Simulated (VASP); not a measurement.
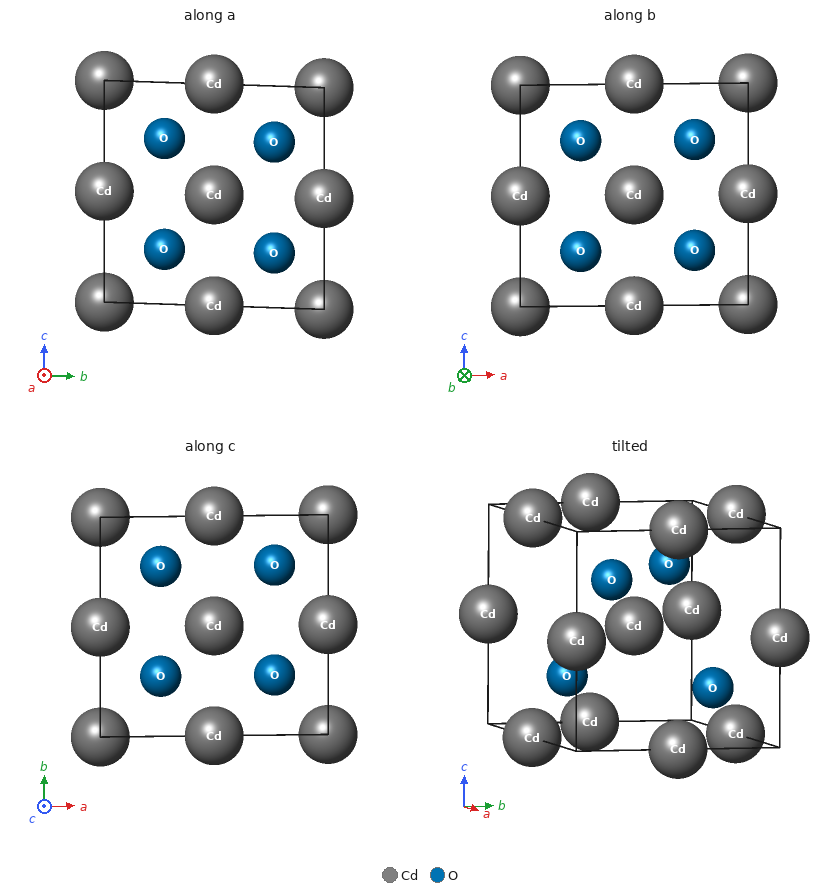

Figure: spheres-only view along the a axis, along the b axis, along the c axis and slightly off an axis. The drawn cell (a repeat of the simulation cell) is outlined; an atom on or near a face, edge or corner is repeated at each equivalent position.

Lattice parameters: a = 5.1389 Å, b = 4.9605 Å, c = 5.0026 Å, α = 91.874°, β = 89.457°, γ = 89.364°.

Set out the cell and atoms as a CIF in P1 with every atom of the cell, with free fractional coordinates to two decimals.

```cif
data_structure
_symmetry_space_group_name_H-M 'P 1'
_symmetry_Int_Tables_number 1
_cell_length_a 5.1389
_cell_length_b 4.9605
_cell_length_c 5.0026
_cell_angle_alpha 91.874
_cell_angle_beta 89.457
_cell_angle_gamma 89.364
_cell_volume 127.44
loop_
_atom_site_label
_atom_site_type_symbol
_atom_site_fract_x
_atom_site_fract_y
_atom_site_fract_z
_atom_site_occupancy
Cd1 Cd 0.50 0.00 0.00 1
Cd2 Cd 0.50 0.50 0.50 1
Cd3 Cd 0.00 0.00 0.50 1
O1 O 0.77 0.27 0.75 1
Cd4 Cd 0.00 0.50 0.00 1
O2 O 0.77 0.77 0.25 1
O3 O 0.27 0.27 0.25 1
O4 O 0.27 0.77 0.75 1
```

The structure was taken from a structure type filled with these elements by a generator (whether the compound takes this form wasn't checked). Earlier steps of the study may have refined or changed the cell and positions. A calculation with VASP used it as input.

At this level of theory the cell isn't at rest (compressed, at 4 GPa and force components up to 0.8 eV/Å), so its distances can differ from those at equilibrium, the more so the softer the solid.

The PBEsol single point behind this (2 atoms in its input) took 91 s of wall time on one MPI rank of Intel Xeon Platinum 8488C. The command was `mpirun -np 1 vasp_std`. The host was shared with other jobs, which can slow a run.
